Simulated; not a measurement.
**Geometry relaxation of AlV$_{2}$C**

AlV$_{2}$C (4 atoms in the cell), computed with DFT PBE, scalar-relativistic, plane waves, PAW, no spin polarisation.

The structure was made by a generator, so it may or may not be a known phase.

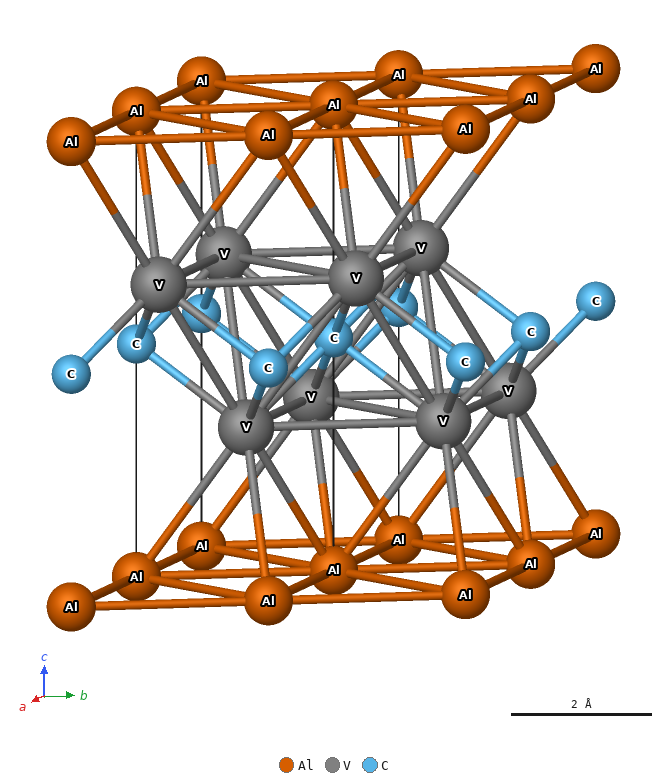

The input geometry (ball-and-stick view of the cell of the calculation, repeated 2 × 2 × 1, seen slightly off an axis).

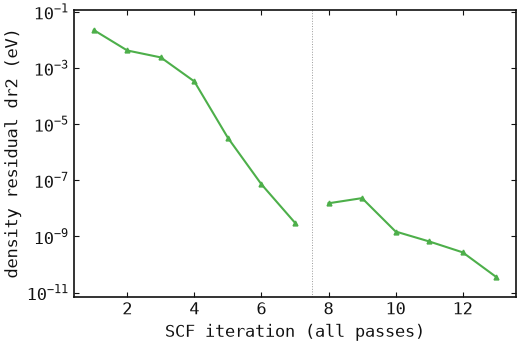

Convergence of the self-consistent field: density residual dr2 against the SCF iteration. The dotted lines part the SCF passes of the relaxation: geometry steps, rejected trials and re-solves on a re-selected basis. The passes take 7 and 6 iterations.

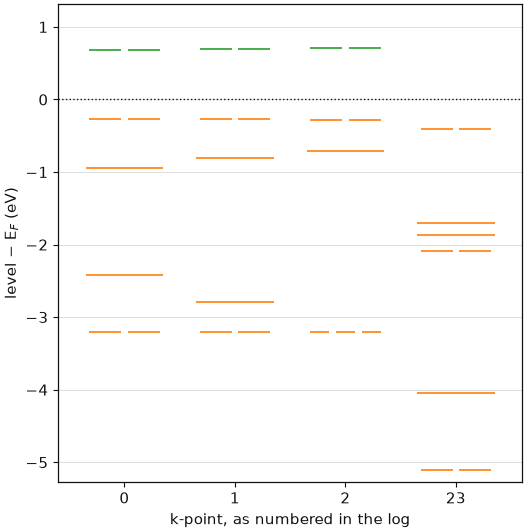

Kohn–Sham levels near the Fermi level (dotted) at the few k-points that the log prints; levels within 0.02 eV of each other stand side by side. The system is metallic on the full mesh.

The input that produced these results follows, with the program's output.

Input
```yaml
crystal:
  lattice:
    - [2.886760663, 0.0, 0.0]
    - [-1.4433803315, 2.5000080688, 0.0]
    - [0.0, 0.0, 6.7749684066]
  atoms:
    - { symbol: Al, position: [0.0, 0.0, 0.0] }
    - { symbol: V, position: [0.3333333333, 0.6666666667, 0.3335639995] }
    - { symbol: V, position: [0.6666666667, 0.3333333333, 0.6664360005] }
    - { symbol: C, position: [0.0, 0.0, 0.5] }
basis:
  ecutwfc: 420
kpoints:
  mp_grid: { grid: [6, 6, 4] }
hamiltonian:
  xc: pbe
scf:
  occupations: { method: gaussian, width: 0.1 }
  lower_state_search: "off"
output:
  forces: true
  stress: true
  eigenvalues: true
relax:
  adjacent_minimum: "off"
  f_tol: 0.04
  max_steps: 70
  cell: { stress_tol: 0.4 }
```

Launch command:
```bash
dft run input.yaml --threads 1 --pin off --max-ram 2560MiB --backend cpu --events-out ev --progress --plain --runs-dir out
```

What the program printed
```
Engine: dft, x86_64-unknown-linux-gnu
Pseudopotentials: kind: paw
Pseudopotential: Al, paw, valence charge 3, recommended cutoff 420 eV (normal), Al.paw
Pseudopotential: V, paw, valence charge 13, recommended cutoff 420 eV (normal), V.paw
Pseudopotential: C, paw, valence charge 4, recommended cutoff 420 eV (normal), C.paw
Functional definition: PBE
  parameter kappa = 0.804
  parameter beta = 0.06672455060314922
  exchange = pbe_x(kappa = kappa, mu = beta*pi^2/3)
  correlation = pbe_c(beta = beta)
Crystal: 4 atoms, lattice volume = 48.894 Å³
Basis set: ecut = 420 eV, 935 PW (Γ), exchange–correlation on 40×40×96 points (8 copies of the dense FFT grid, shifted against one another)
Bands: 21, of which v1, the nominal top of the filled ones, is band 17 counted from 1 (16 counted from 0)
Symmetry: 12 space group operations
Space group: P-3m1 (ITA 164), of the structure as read, at distance tolerance 3.7e-5 Å
k-points: 24 of 144
Non-local potential: Al, projectors of the file, l = 0: 2, l = 1: 2, l = 2: 1
Non-local potential: V, projectors of the file, l = 0: 3, l = 1: 2, l = 2: 3, l = 3: 1
Non-local potential: C, projectors of the file, l = 0: 2, l = 1: 2, l = 2: 1
PAW form: soft (Blöchl's): semilocal exchange-correlation on the pseudo side does not see the compensation charge
PAW one-centre angular grid: Al, 110 points (default); XC on 64 Gauss nodes
PAW one-centre angular grid: V, 590 points (default); XC on 64 Gauss nodes
PAW one-centre angular grid: C, 110 points (default); XC on 64 Gauss nodes
Initial density: superposition of atomic densities (neutral atoms: chi_scale 0, normalization atom), corrected by the library's trained network
Initial wavefunctions: pseudopotential atomic-orbital guess
Functional: x = pbe(κ = 0.804, μ = 0.2195149727645171), c = pbe(β = 0.06672455060314922)
SCF iter   1: F=—  HF=-6614.884186 eV  |F-HF|=—  |Δ(HF+E_count)|=         —  Δρ=7.37e-3  dr2=2.26e-2  ethr=1.77e-3  ⟨swp⟩=4.7  Hψ=1960  notcnv=0
preconditioner: auto → none  [insulator: Δε(μ)=0.106 eV  Ē_g=5.464 eV  σ=0.100 eV  W_gap=0.54  n_scr=10 (ndim 8)  ℏωp=21.9 eV  f_vac=0.000  D(μ)=2.43/eV (n_scr^D=24)  ε∞_Penn≈17.1]
SCF iter   2: F=—  HF=-6614.882951 eV  |F-HF|=—  |Δ(HF+E_count)|=   1.24e-3  Δρ=3.22e-3  dr2=4.22e-3  ethr=6.85e-5  ⟨swp⟩=1.2  Hψ=701  notcnv=0
SCF iter   3: F=—  HF=-6614.883045 eV  |F-HF|=—  |Δ(HF+E_count)|=   9.47e-5  Δρ=1.79e-3  dr2=2.39e-3  ethr=1.28e-5  ⟨swp⟩=2.0  Hψ=681  notcnv=0
SCF iter   4: F=—  HF=-6614.882887 eV  |F-HF|=—  |Δ(HF+E_count)|=   1.58e-4  Δρ=6.82e-4  dr2=3.33e-4  ethr=7.26e-6  ⟨swp⟩=2.0  Hψ=692  notcnv=0
SCF iter   5: F=—  HF=-6614.882841 eV  |F-HF|=—  |Δ(HF+E_count)|=   4.63e-5  Δρ=9.96e-5  dr2=3.27e-6  ethr=1.01e-6  ⟨swp⟩=2.0  Hψ=663  notcnv=0
SCF iter   6: F=—  HF=-6614.882854 eV  |F-HF|=—  |Δ(HF+E_count)|=   1.36e-5  Δρ=1.69e-5  dr2=7.22e-8  ethr=3.03e-10  ⟨swp⟩=3.0  Hψ=1906  notcnv=0
SCF iter   7: F=-6614.882854 eV  HF=-6614.882854 eV  |F-HF|=1.12e-9  |Δ(HF+E_count)|=   1.22e-9  Δρ=2.80e-6  dr2=3.08e-9  ethr=2.19e-10  ⟨swp⟩=2.0  Hψ=1565  notcnv=0
SCF 1 converged in 7 iterations: F = -6614.882854 eV  dr2 = 3.08e-9
  greatest PAW one-centre occupation: 1.000 electrons in one spin orbital (limit 2), on the V atom at site 2 (counted from 0), in its partial waves of l = 0
relax step   1: F+E_penalty+E_count = -6614.88285447 eV  Δ(F+E_penalty+E_count) = +0.000e0 eV  max|allowed force component| = 2.744e-2 eV/Å  Δτ_max = 0.0000 Å  P = -0.287 GPa  Ω = 48.894 Å³  (7 SCF iters, dr2 threshold 1.00e-7 eV, accepted)
Initial density: handed on by an earlier stage of this run
Initial wavefunctions: pseudopotential atomic-orbital guess (no wavefunctions were taken with the density)
iter 1 solved again at ethr=3.16e-8 eV; its pass at ethr=3.10e-3 eV (dr2=1.04e-5 eV) is discarded
SCF iter   1: F=—  HF=-6614.882839 eV  |F-HF|=—  |Δ(HF+E_count)|=         —  Δρ=3.55e-6  dr2=1.52e-8  ethr=3.16e-8  ⟨swp⟩=3.0  Hψ=3338  notcnv=0
preconditioner: auto → none  [insulator: Δε(μ)=0.103 eV  Ē_g=5.444 eV  σ=0.100 eV  W_gap=0.51  n_scr=10 (ndim 8)  ℏωp=21.9 eV  f_vac=0.000  D(μ)=2.56/eV (n_scr^D=24)  ε∞_Penn≈17.2]
SCF iter   2: F=—  HF=-6614.882854 eV  |F-HF|=—  |Δ(HF+E_count)|=   1.50e-5  Δρ=2.94e-6  dr2=2.32e-8  ethr=4.59e-11  ⟨swp⟩=2.2  Hψ=803  notcnv=0
iter 3 did not close the SCF: its close was put off for the readings that it lacked (scf_convergence_deferred on its scf_iter line)
SCF iter   3: F=-6614.882854 eV  HF=-6614.882854 eV  |F-HF|=9.64e-10  |Δ(HF+E_count)|=   2.77e-9  Δρ=1.50e-6  dr2=1.50e-9  ethr=4.59e-11  ⟨swp⟩=2.0  Hψ=632  notcnv=0
iter 4 did not close the SCF: its close was put off for the readings that it lacked (scf_convergence_deferred on its scf_iter line)
SCF iter   4: F=-6614.882854 eV  HF=-6614.882854 eV  |F-HF|=5.79e-10  |Δ(HF+E_count)|=  9.82e-11  Δρ=9.66e-7  dr2=6.65e-10  ethr=4.53e-12  ⟨swp⟩=2.0  Hψ=695  notcnv=0
iter 5 did not close the SCF: its close was put off for the readings that it lacked (scf_convergence_deferred on its scf_iter line)
SCF iter   5: F=-6614.882854 eV  HF=-6614.882854 eV  |F-HF|=2.49e-10  |Δ(HF+E_count)|=  7.09e-11  Δρ=3.14e-7  dr2=2.72e-10  ethr=2.01e-12  ⟨swp⟩=2.0  Hψ=708  notcnv=0
SCF iter   6: F=-6614.882854 eV  HF=-6614.882854 eV  |F-HF|=3.00e-11  |Δ(HF+E_count)|=  3.64e-11  Δρ=1.33e-7  dr2=3.60e-11  ethr=1.00e-12  ⟨swp⟩=2.0  Hψ=1281  notcnv=0
SCF 2 converged in 6 iterations: F = -6614.882854 eV  dr2 = 3.60e-11
relax step   2: F+E_penalty+E_count = -6614.88285448 eV  Δ(F+E_penalty+E_count) = -1.409e-9 eV  max|allowed force component| = 2.749e-2 eV/Å  Δτ_max = 0.0000 Å  P = -0.287 GPa  Ω = 48.894 Å³  stress off target by 2.96e-1 GPa  SCF on the basis re-selected at this cell (its energy is not comparable with the rows above)  (6 SCF iters)
basis re-selected at this cell: Δ(F+E_penalty+E_count) = -1.409e-9 eV, ΔP = -0.000 GPa vs the last step (what re-selecting the basis moved, of the pressure what is left beyond the Pulay correction that the steps carried, after the strain that the cell walked since its last selection, with what the two solves' SCF thresholds leave and, on support functions, any second-order correction that the steps lacked; it is no measure of the basis error at this ecutwfc). This SCF's stress stands 2.96e-1 GPa from its target on what of the cell is left free (relax.cell.stress_tol is 4.00e-1 GPa) and its largest allowed force component is 2.75e-2 eV/Å (relax.f_tol is 4.00e-2 eV/Å): within both
SCF converged after 6 iterations
Free energy (F): -6614.882854 eV
Harris-Foulkes:  -6614.882854 eV  (|F-HF|=3.00e-11)
Internal energy: -6614.870057 eV  (E = F + TS)
E sigma→0 (E₀):  -6614.876456 eV
Entropy (-TS):   -0.012798 eV (-3.199 meV/atom)
Fermi energy:    13.456632 eV
--- Per-component energies (eV) ---
  E_band       = -341.763431
  E_kinetic    = 787.511795
  E_local      = -3479.749820  (includes V_loc(G=0)·N_el)
  E_nonlocal   = -56.485244
  E_hartree    = 1616.603806
  E_xc         = -350.521785
  E_vxc        = -421.780592  (∫ρ·V_xc dr)
  E_paw        = -2791.133663  (= ΣΔE_a)
  E_vpaw       = -404.468075  (= ΣTr[D̂ρ^β])
  E_aug_tail   = 0.000502  (compensation charges beyond the density's cutoff)
  E_ewald      = -2341.095647
  E_smearing   = -0.012798  (= −TS)
  E_closure    = -0.000000  (closes the sum)
  Σ components = -6614.882854   (vs F -6614.882854, Δ=0.00e0)
--- Forces (eV/Å), atoms counted from 1 ---
  atom   1  Al     0.00000000     0.00000000     0.00000000
  atom   2  V      0.00000000    -0.00000000     0.02749032
  atom   3  V     -0.00000000     0.00000000    -0.02749032
  atom   4  C      0.00000000    -0.00000000     0.00000000
  max |Σ_I F_I| component: 1.85e-17 eV/Å
--- Stress (GPa, compression-positive) ---
       -0.282098       0.000000       0.000000
        0.000000      -0.282098       0.000000
       -0.000000       0.000000      -0.295525
  P = ⅓ Tr σ = -0.2866 GPa (-2.866 kbar)
--- Band table (eV; the first three rows and the last of 24) ---
  k-point 0: bands = ["-50.8979", "-50.8392", "-24.9166", "-24.5775", "-24.5688", "-24.5688", "-24.5307", "-24.5307", "0.8352", "4.9741", "6.8452", "10.2566", "10.2566", "11.0375", "12.5151", "13.1846", "13.1846", "14.1420", "14.1420", "14.8228", "14.8228"]
  k-point 1: bands = ["-50.8979", "-50.8392", "-24.9161", "-24.5781", "-24.5688", "-24.5688", "-24.5307", "-24.5307", "0.8690", "4.6837", "7.3188", "10.2552", "10.2552", "10.6599", "12.6444", "13.1816", "13.1816", "14.1546", "14.1546", "14.8230", "14.8230"]
  k-point 2: bands = ["-50.8979", "-50.8392", "-24.9155", "-24.5787", "-24.5688", "-24.5688", "-24.5307", "-24.5307", "0.9044", "4.4568", "7.7935", "10.2488", "10.2539", "10.2539", "12.7424", "13.1786", "13.1786", "14.1674", "14.1674", "14.8229", "14.8229"]
  k-point 23: bands = ["-50.8098", "-50.8098", "-24.8838", "-24.8507", "-24.8507", "-24.7594", "-24.6181", "-24.6181", "2.8810", "8.3541", "8.3541", "9.4141", "11.3743", "11.3743", "11.5825", "11.7554", "13.0445", "13.0445", "15.3085", "15.3085", "16.2143"]
--- Relaxed structure (1 steps of the walk, 1 accepted, 1 SCFs on fresh bases) ---
  F+E_penalty+E_count = -6614.88285448 eV   max|allowed force component| = 2.749e-2 eV/Å   (the final SCF, on the basis selected at the relaxed cell)
  cell:  # Å, volume = 48.8944 Å³
    - [2.886760662997917, 0.0, 0.0]
    - [-1.4433803314989584, 2.5000080688018045, 0.0]
    - [0.0, 0.0, 6.7749684066]
  atoms:
    - { symbol: Al, position: [0.0, 0.0, 0.0] }
    - { symbol: V, position: [0.33333333333333337, 0.6666666666666669, 0.3335639995] }
    - { symbol: V, position: [0.6666666666666667, 0.33333333333333337, 0.6664360005] }
    - { symbol: C, position: [0.0, 0.0, 0.5] }
```

Trajectory as extended XYZ (Å, eV, eV/Å), 2 frames, from step=1 to step=2
```
4
Lattice="2.8868 0.0000 0.0000 -1.4434 2.5000 0.0000 0.0000 0.0000 6.7750" Properties=species:S:1:pos:R:3:forces:R:3 step=1 energy=-6614.88285 pressure_GPa=-0.29
Al    0.0000    0.0000    0.0000    0.0000   0.0000   0.0000
V     0.0000    1.6667    2.2599    0.0000   0.0000   0.0274
V     1.4434    0.8333    4.5151    0.0000   0.0000  -0.0274
C     0.0000    0.0000    3.3875    0.0000   0.0000   0.0000
4
Lattice="2.8868 0.0000 0.0000 -1.4434 2.5000 0.0000 0.0000 0.0000 6.7750" Properties=species:S:1:pos:R:3:forces:R:3 step=2 energy=-6614.88285 pressure_GPa=-0.29
Al    0.0000    0.0000    0.0000    0.0000   0.0000   0.0000
V     0.0000    1.6667    2.2599    0.0000   0.0000   0.0275
V     1.4434    0.8333    4.5151    0.0000   0.0000  -0.0275
C     0.0000    0.0000    3.3875    0.0000   0.0000   0.0000
```

Results in brief

```csv
quantity,value
outcome,converged
space group (tolerance 0.01 Å),P-3m1 (164)
electrons treated,33
free energy,−6614.8829 eV
Fermi energy,13.457 eV
gap on the k-point mesh,none (metallic)
pressure,−0.29 GPa
final volume,48.89 Å³
largest force (length of the vector) at the end,0.027 eV/Å
final cell,"a = 2.887 Å, b = 2.887 Å, c = 6.775 Å, α = 90.00°, β = 90.00°, γ = 120.00°"
hardware,"1 thread of AMD EPYC (Zen 3), 176 GiB of memory available, shared host"
wall time,5 s
peak memory,0.39 GiB
```

The run has no spin polarisation, so a magnetic state may lie lower.
